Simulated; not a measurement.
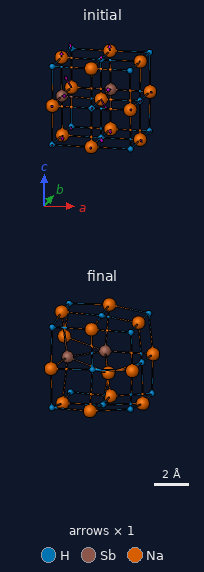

The structure of a defect cell of composition H$_{30}$Sb$_{2}$Na$_{32}$ before (top) and after (bottom) a relaxation, at one scale. The purple arrows give the displacements, at their true length.

Style: ball-and-stick. Shown: the atoms within 4.2 Å of the atom that moves most (axes of the cell of the calculation (origin shifted)), slightly off an axis.

Level of theory: DFT, PBEsol, PAW, plane waves. Set-up: plane-wave cutoff 420 eV; k-point mesh 1 × 1 × 1; mesh shifted by (0.25, 0.25, 0.25); no spin polarisation; atoms relaxed in a fixed cell; force threshold 0.03 eV/Å; at most 80 steps.

**What changed between the two?**

The energy falls by 9.175 eV per cell of the calculation in 10 accepted moves (11 points after the start). Largest force component: 3.8 eV/Å at the start, 0.012 eV/Å at the end. 1 step only repeated the SCF at the same geometry. A Na atom moves most: 1.04 Å along [1 −1 −1]. By element the largest moves are Na 1.04 Å, Sb 0.44 Å, H 0.43 Å. The lattice vectors keep their values. Among the contacts that change: H–Na 2.430 → 3.422 Å, H–Na 2.412 → 3.337 Å, Sb–Sb 3.430 → 2.599 Å, Na–Na 3.421 → 2.813 Å. New bonds form: Sb–Sb (3.43 → 2.60 Å). Bonds break: H–Na (2.41 → 3.34 Å). Bond angles that change, for instance: H–Na–Sb 178.3° → 136.1°, H–Na–Sb 176.8° → 136.4°, H–Na–H 90.5° → 114.6°. Cost: 77 s on 8 threads of Intel(R) Xeon(R) Platinum 8259CL CPU @ 2.50GHz, peak memory 1.6 GiB.
